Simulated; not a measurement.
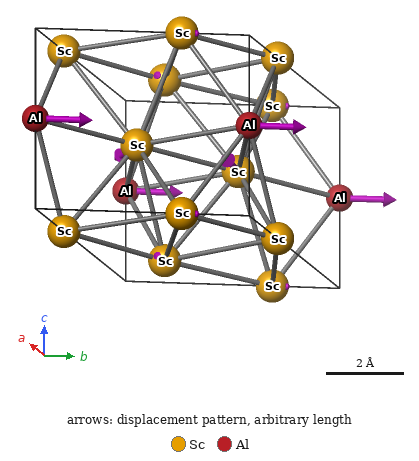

Phonons of solid Sc$_{5}$Al (a generated structure), at the zone centre. The optical levels lie at 139 (×3), 166 (×2), 170 (×2), 184, 196 (×2), 207 (×2), 208, 218, 233 cm⁻¹. One mode is drawn. The purple arrows give the relative displacements of the atoms. Style: ball-and-stick. Shown: the cell of the calculation, from a free direction.

Theory: DFT PBE, scalar-relativistic, plane waves, PAW. Set-up: plane-wave cutoff 420 eV; k-point mesh 12 × 12 × 8; occupations fermi dirac; smearing width 0.15 eV; no spin polarisation.

The frequencies depend somewhat on the k-mesh and the smearing.

To which level does it belong?

The level at 166 cm⁻¹. This is the E′ mode (doubly degenerate; one member of the set is drawn), optical level 2 of 9, counted from below (close levels taken together), infrared- and Raman-active by symmetry. The kinetic energy is shared as Sc 63 %, Al 37 %. In this calculation the crystal has no gap, so free carriers would screen its infrared response.

Timing: the PBE phonon run behind this took 6.9 min on 4 threads of Intel Xeon 6975P-C (Granite Rapids), with a peak memory of 5.2 GiB. The command was `dft run input.yaml --threads 4 --pin off --max-ram 8192MiB --backend cpu --events-out ev --progress --plain --runs-dir out`. The host was shared with other jobs. The program was a development build.
